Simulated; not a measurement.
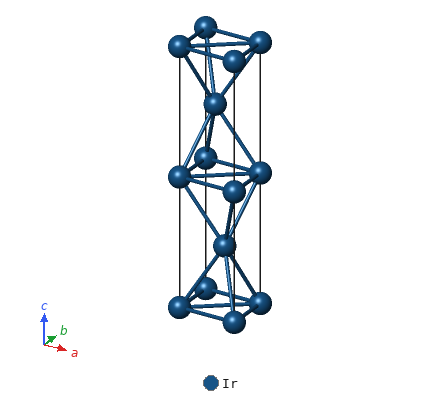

Ir (P6_3/mmc, No. 194): coordinates from a relaxation with DFT r2SCAN, scalar-relativistic, plane waves, PAW; the starting structure was generated, so it need not be a known form of this composition.

```cif
data_structure
_symmetry_space_group_name_H-M 'P6_3/mmc'
_symmetry_Int_Tables_number 194
_cell_length_a 2.7208
_cell_length_b 2.7208
_cell_length_c 8.8770
_cell_angle_alpha 90.000
_cell_angle_beta 90.000
_cell_angle_gamma 120.000
_cell_volume 56.91
loop_
_atom_site_label
_atom_site_type_symbol
_atom_site_symmetry_multiplicity
_atom_site_Wyckoff_symbol
_atom_site_fract_x
_atom_site_fract_y
_atom_site_fract_z
_atom_site_occupancy
Ir1 Ir 2 a 0.00000 0.00000 0.00000 1
Ir2 Ir 2 d 0.33333 0.66667 0.75000 1
```

Q: What will a dark-field STEM-like image along [101] show? Simulation: incoherent imaging, intensity Z^1.8 per atom, probe width 0.53 Å, thin sample. The display is stretched by a gamma of 0.65; percentages refer to the linear signal. The speckle of an amorphous layer was added.

A: The columns repeat on a centred rectangular net of 2.60 × 4.71 Å (plane group c2mm). All columns are alike (Ir). The shortest distance between visible columns is 0.79 Å in projection. Along the beam the structure repeats every 9.28 Å (by the cell; the image doesn't show it).

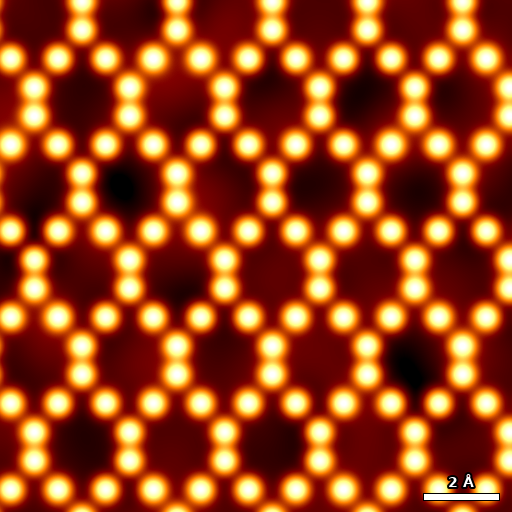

The simulated image.

Timing: the r2SCAN cell relaxation behind this (4 atoms in its input) took 2 min of wall time on one thread (processor not recorded). The program was a development build.
